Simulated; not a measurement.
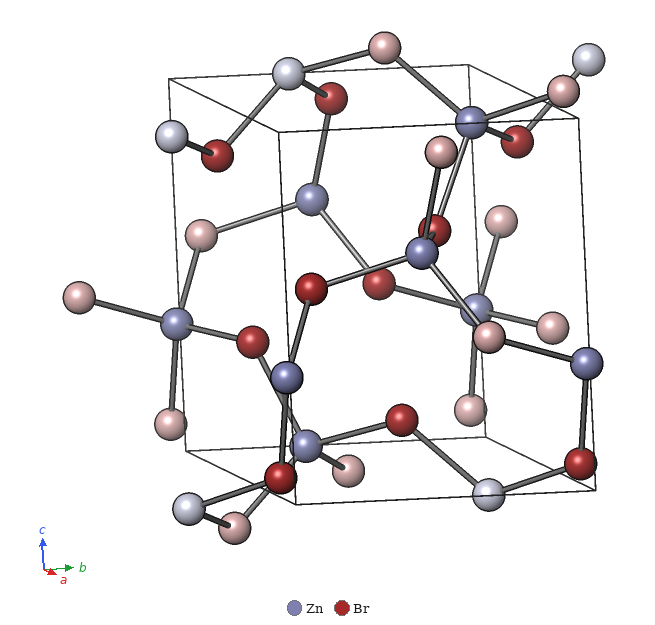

Structure drawing (ball-and-stick), viewed slightly off an axis. The lines enclose the conventional unit cell; boundary atoms appear with their images. Atoms of adjacent cells appear where they bond to atoms in the box, in fainter colours.

ZnBr2, space group P2_1 (No. 4), a = 7.818 Å, b = 6.618 Å, c = 7.857 Å, α = 90.00°, β = 98.97°, γ = 90.00°. The structure was taken from a structure type filled with these elements by a generator (whether the compound takes this form wasn't checked). Earlier steps of the study may have refined or changed the cell and positions. It was the input of a calculation with the program.

This one geometry was computed with an electronic-structure code (DFT, plane waves, PAW) at three levels of theory: LDA, r2SCAN and PBE.

### Which level gives the highest pressure at this volume, and what does that say about its equilibrium volume?

Highest: PBE (0.0 GPa), which points to the largest equilibrium volume. Lowest, with the smallest volume: LDA (-3.2 GPa). Levels within 0.5 GPa of each other can't be told apart.

### How does the band gap change with the level of theory?

LDA: a gap of 2.83 eV, direct; PBE: a gap of 3.09 eV, direct; r2SCAN: a gap of 3.68 eV, direct.

### Collect the results in a table.

| level | cutoff (eV) | k-mesh of the run's cell | gap (eV) | pressure (GPa) |
| --- | --- | --- | --- | --- |
| LDA | 420 | 4×4×4 | 2.83 | -3.2 |
| r2SCAN | 500 | 4×4×4 | 3.68 | -1.3 |
| PBE | 420 | 4×4×4 | 3.09 | 0.0 |

Gaps are taken on the k-mesh, the band path or extra points of each run.

Wall times with 12 atoms in the input: LDA single point, 2.6 min; PBE single point, 2.8 min; r2SCAN single point, 4.4 min. They ran on 4 threads of Arm Neoverse V2. Launch command: `dft run input.yaml --threads 4 --pin off --max-ram 8192MiB --backend cpu --events-out ev --progress --plain --runs-dir out`. Each time covers all that its run computed. The hosts were shared with other jobs. The program was a development build.
